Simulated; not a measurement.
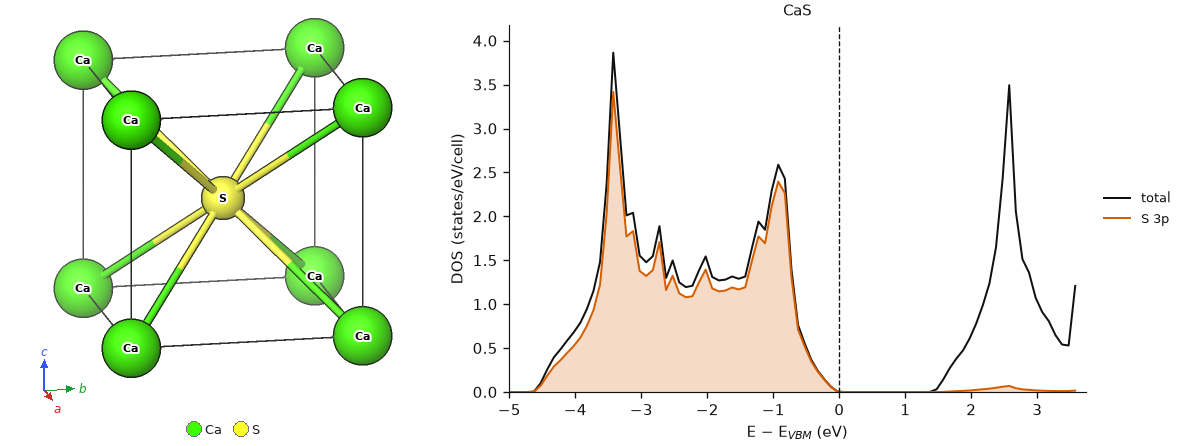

Density of states, beside the structure. Energies are counted from the top of the valence band. The partial curves are projected on Löwdin-orthogonalised atomic shells; they sum to less than the total at higher energies, where shells without a projector contribute.

The material is CaS, space group Pm-3m (No. 221), 2 atoms in the cell, CsCl type.

DFT PBE, spin-orbit coupling, plane waves, PAW, 10×10×10 k mesh, 420 eV cutoff.

Q: Metal or insulator, going by the density of states?

A: There is a gap; over the k points computed it is 1.35 eV.

Q: Which states form the top of the valence band?

A: By projected weight, the top eV of the valence band is S 3p almost alone.

The structure was built from a prototype or by substitution, so it need not be a known phase.

Timing: the PBE single point with spin-orbit coupling behind this (2 atoms in its input) took 6.3 s of wall time on 2 threads of Arm Neoverse V1, with a peak memory of 0.42 GiB. The host was shared with other jobs. The program was a development build.
